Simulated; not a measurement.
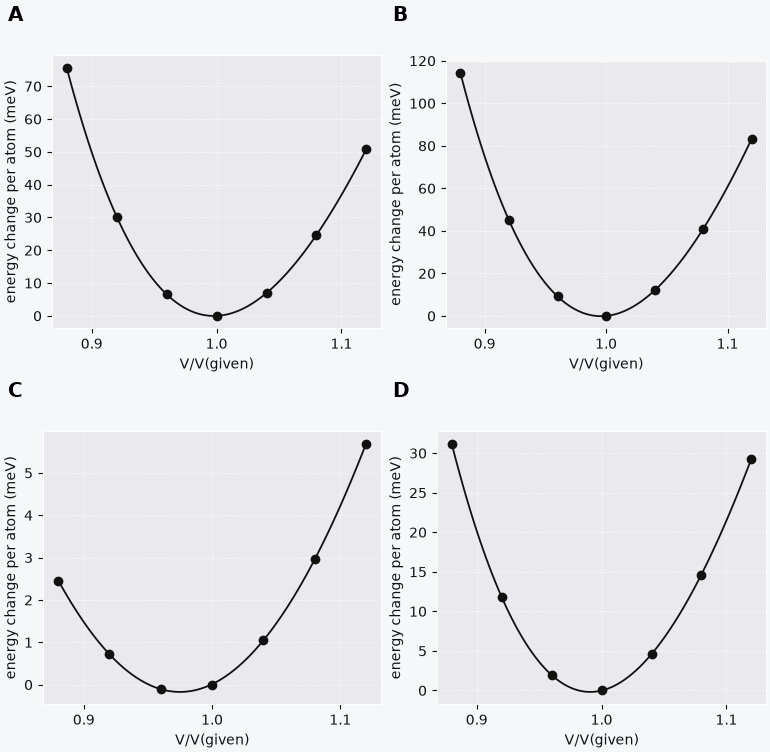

Each panel shows the energy change per atom against V/V(given) for one of these solids: Co, Fd-3m (No. 227), 14.3 Å³/atom; K, Fd-3m (No. 227), 114.7 Å³/atom; Pb, Im-3m (No. 229), 31.0 Å³/atom; Yb, P6_3/mmc (No. 194), 35.4 Å³/atom.

Method: plane-wave DFT, scalar-relativistic PAW made under PBE with cores redone for the functional, no dispersion; the given relaxed cell is scaled uniformly, energy at zero smearing counts from the unscaled cell, pressure at the given Fermi-Dirac smearing is positive in compression. Level: r2SCAN, no spin polarisation.

Match the panels to the solids.

Answer. A is Pb (energy change per atom from 0.00 meV to 75.60 meV, V0 30.97 Å³/atom, B0 44 GPa); B is Co (energy change per atom from 0 meV to 114 meV, V0 14.23 Å³/atom, B0 151 GPa); C is K (energy change per atom from −0.11 meV to 5.68 meV, V0 111.8 Å³/atom, B0 0.798 GPa); D is Yb (energy change per atom from 0.00 meV to 31.17 meV, V0 35.04 Å³/atom, B0 19.2 GPa).

For Co, limits of the calculation: held non-magnetic: a magnetic state may lie lower.

Cost: 28 timed runs behind this (r2SCAN equation of state) took 4.7 to 70 s of wall time each (median 14 s), on one thread of Intel Xeon Platinum 8259CL (Skylake/Cascade Lake). The hosts were shared, so the times are rough. The program was a development build.
